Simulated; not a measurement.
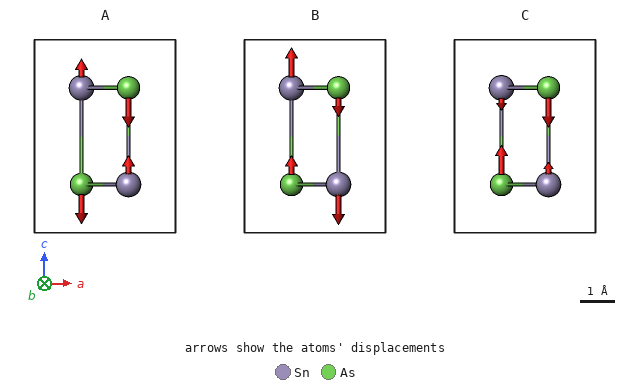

Three optical modes of solid SnAs (a generated structure) at the zone centre, in no order. Displacements are drawn as red arrows; their common scale and sign are arbitrary. A ball-and-stick model of the cell of the calculation, seen along the b axis.

All numbers below come from DFT PBE, scalar-relativistic, plane waves, PAW. Set-up: plane-wave cutoff 420 eV; k-point mesh 12 × 12 × 8; occupations fermi dirac; smearing width 0.15 eV; no spin polarisation.

The frequencies depend somewhat on the k-mesh and the smearing.

Question: Order them from the lowest to the highest frequency (imaginary ones first).

Answer: B (54 cm⁻¹), A (93 cm⁻¹), C (143 cm⁻¹). B, B₁g: All motion is along c; atoms of one kind move against one another, with no net shift of any sublattice; it mainly bends the As–Sn bonds; the kinetic energy is shared as Sn 79 %, As 21 %. A, A₂u: The As sublattice moves against the Sn sublattice, along c; it stretches the As–Sn bonds (2.89 Å); the kinetic energy is shared as As 61 %, Sn 39 %. C, B₁g: All motion is along c; atoms of one kind move against one another, with no net shift of any sublattice; of the bonds it mainly stretches As–Sn, some lengthening while others shorten; the kinetic energy is shared as As 79 %, Sn 21 %. The crystal is metallic in this run.
